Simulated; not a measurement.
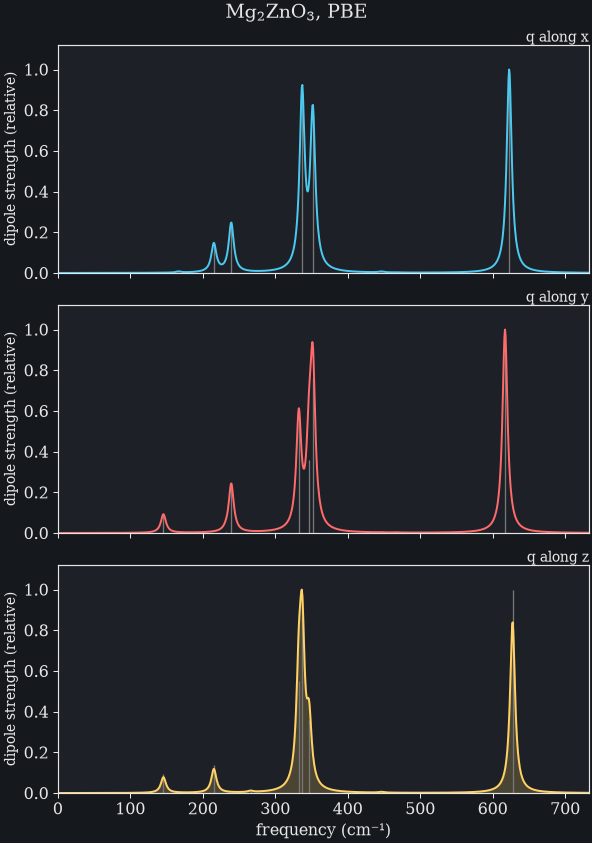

Plotted: polar optical modes, transverse and longitudinal, for each direction of approach to the zone centre for Mg₂ZnO₃, space group Immm (No. 71) (cell built by us, not taken from a database). Lines are broadened by Lorentzians of 8.4 cm⁻¹ full width; each panel is scaled to its strongest line.

The given structure:
```cif
data_structure
_symmetry_space_group_name_H-M 'P 1'
_symmetry_Int_Tables_number 1
_cell_length_a 5.2401
_cell_length_b 5.2401
_cell_length_c 5.2401
_cell_angle_alpha 146.384
_cell_angle_beta 131.840
_cell_angle_gamma 60.012
_cell_volume 58.80
loop_
_atom_site_label
_atom_site_type_symbol
_atom_site_fract_x
_atom_site_fract_y
_atom_site_fract_z
_atom_site_occupancy
Mg1 Mg 0.16561 0.16561 0.00000 1
Mg2 Mg 0.83439 0.83439 0.00000 1
Zn1 Zn 0.50000 0.50000 0.00000 1
O1 O 0.00000 0.50000 0.50000 1
O2 O 0.67107 0.17107 0.50000 1
O3 O 0.32893 0.82893 0.50000 1
```

Method: optical phonons of an insulator on the approach to the zone centre along x, y and z with the field of polar modes, imaginary frequencies are negative; plane waves with PAW datasets. Level: PBE, no spin polarisation.

```tsv
setting	value
wave cutoff	420 eV
k mesh	10×10×10
occupations	fixed
pressure	0 GPa
```

Where do the polar lines stronger than 2 % of the strongest lie for each direction?

Answer. Along x the polar lines lie at 215.3, 239.3, 337.1, 351.8, 622.8 cm⁻¹; along y the polar lines lie at 145.7, 239.3, 332.5, 346.7, 351.8, 617.0 cm⁻¹; along z the polar lines lie at 145.7, 215.3, 332.5, 337.1, 346.7, 627.4 cm⁻¹.

The computed values:

```json
{"at": "x", "frequency (cm⁻¹)": "166.5", "dipole strength ((D/Å)²/amu)": "0.166"}
{"at": "x", "frequency (cm⁻¹)": "215.3", "dipole strength ((D/Å)²/amu)": "4.14"}
{"at": "x", "frequency (cm⁻¹)": "239.3", "dipole strength ((D/Å)²/amu)": "7.18"}
{"at": "x", "frequency (cm⁻¹)": "265.4", "dipole strength ((D/Å)²/amu)": "0"}
{"at": "x", "frequency (cm⁻¹)": "337.1", "dipole strength ((D/Å)²/amu)": "25.7"}
{"at": "x", "frequency (cm⁻¹)": "339.7", "dipole strength ((D/Å)²/amu)": "0"}
{"at": "x", "frequency (cm⁻¹)": "340.4", "dipole strength ((D/Å)²/amu)": "0"}
{"at": "x", "frequency (cm⁻¹)": "341.1", "dipole strength ((D/Å)²/amu)": "0.009"}
{"at": "x", "frequency (cm⁻¹)": "351.8", "dipole strength ((D/Å)²/amu)": "22.7"}
{"at": "x", "frequency (cm⁻¹)": "387.4", "dipole strength ((D/Å)²/amu)": "0"}
{"at": "x", "frequency (cm⁻¹)": "446.0", "dipole strength ((D/Å)²/amu)": "0.139"}
{"at": "x", "frequency (cm⁻¹)": "454.3", "dipole strength ((D/Å)²/amu)": "0"}
{"at": "x", "frequency (cm⁻¹)": "466.9", "dipole strength ((D/Å)²/amu)": "0.039"}
{"at": "x", "frequency (cm⁻¹)": "471.9", "dipole strength ((D/Å)²/amu)": "0"}
{"at": "x", "frequency (cm⁻¹)": "622.8", "dipole strength ((D/Å)²/amu)": "29.6"}
{"at": "y", "frequency (cm⁻¹)": "145.7", "dipole strength ((D/Å)²/amu)": "2.73"}
{"at": "y", "frequency (cm⁻¹)": "232.3", "dipole strength ((D/Å)²/amu)": "0.153"}
{"at": "y", "frequency (cm⁻¹)": "239.3", "dipole strength ((D/Å)²/amu)": "7.18"}
{"at": "y", "frequency (cm⁻¹)": "265.4", "dipole strength ((D/Å)²/amu)": "0"}
{"at": "y", "frequency (cm⁻¹)": "332.5", "dipole strength ((D/Å)²/amu)": "16.4"}
{"at": "y", "frequency (cm⁻¹)": "339.7", "dipole strength ((D/Å)²/amu)": "0"}
{"at": "y", "frequency (cm⁻¹)": "340.4", "dipole strength ((D/Å)²/amu)": "0"}
{"at": "y", "frequency (cm⁻¹)": "346.7", "dipole strength ((D/Å)²/amu)": "10.7"}
{"at": "y", "frequency (cm⁻¹)": "351.8", "dipole strength ((D/Å)²/amu)": "22.7"}
{"at": "y", "frequency (cm⁻¹)": "387.4", "dipole strength ((D/Å)²/amu)": "0"}
{"at": "y", "frequency (cm⁻¹)": "445.3", "dipole strength ((D/Å)²/amu)": "0.034"}
{"at": "y", "frequency (cm⁻¹)": "454.3", "dipole strength ((D/Å)²/amu)": "0"}
{"at": "y", "frequency (cm⁻¹)": "466.9", "dipole strength ((D/Å)²/amu)": "0.039"}
{"at": "y", "frequency (cm⁻¹)": "471.9", "dipole strength ((D/Å)²/amu)": "0"}
{"at": "y", "frequency (cm⁻¹)": "617.0", "dipole strength ((D/Å)²/amu)": "29.8"}
{"at": "z", "frequency (cm⁻¹)": "145.7", "dipole strength ((D/Å)²/amu)": "2.73"}
{"at": "z", "frequency (cm⁻¹)": "215.3", "dipole strength ((D/Å)²/amu)": "4.14"}
{"at": "z", "frequency (cm⁻¹)": "265.4", "dipole strength ((D/Å)²/amu)": "0"}
{"at": "z", "frequency (cm⁻¹)": "265.9", "dipole strength ((D/Å)²/amu)": "0.234"}
{"at": "z", "frequency (cm⁻¹)": "332.5", "dipole strength ((D/Å)²/amu)": "16.4"}
{"at": "z", "frequency (cm⁻¹)": "337.1", "dipole strength ((D/Å)²/amu)": "25.7"}
{"at": "z", "frequency (cm⁻¹)": "339.7", "dipole strength ((D/Å)²/amu)": "0"}
{"at": "z", "frequency (cm⁻¹)": "340.4", "dipole strength ((D/Å)²/amu)": "0"}
{"at": "z", "frequency (cm⁻¹)": "346.7", "dipole strength ((D/Å)²/amu)": "10.7"}
{"at": "z", "frequency (cm⁻¹)": "387.4", "dipole strength ((D/Å)²/amu)": "0"}
{"at": "z", "frequency (cm⁻¹)": "446.0", "dipole strength ((D/Å)²/amu)": "0.139"}
{"at": "z", "frequency (cm⁻¹)": "454.3", "dipole strength ((D/Å)²/amu)": "0"}
{"at": "z", "frequency (cm⁻¹)": "466.7", "dipole strength ((D/Å)²/amu)": "0.013"}
{"at": "z", "frequency (cm⁻¹)": "471.9", "dipole strength ((D/Å)²/amu)": "0"}
{"at": "z", "frequency (cm⁻¹)": "627.4", "dipole strength ((D/Å)²/amu)": "29.6"}
```

Time and hardware: the PBE phonon run behind this took 33 min of wall time on one thread of Intel Xeon 6975P-C (Granite Rapids), with a peak memory of 2.3 GiB. The command was `dft run input.yaml --threads 1 --pin off --max-ram 2560MiB --backend cpu --events-out ev --progress --plain --runs-dir out`. The host was shared, so the time is rough. The program was a development build.
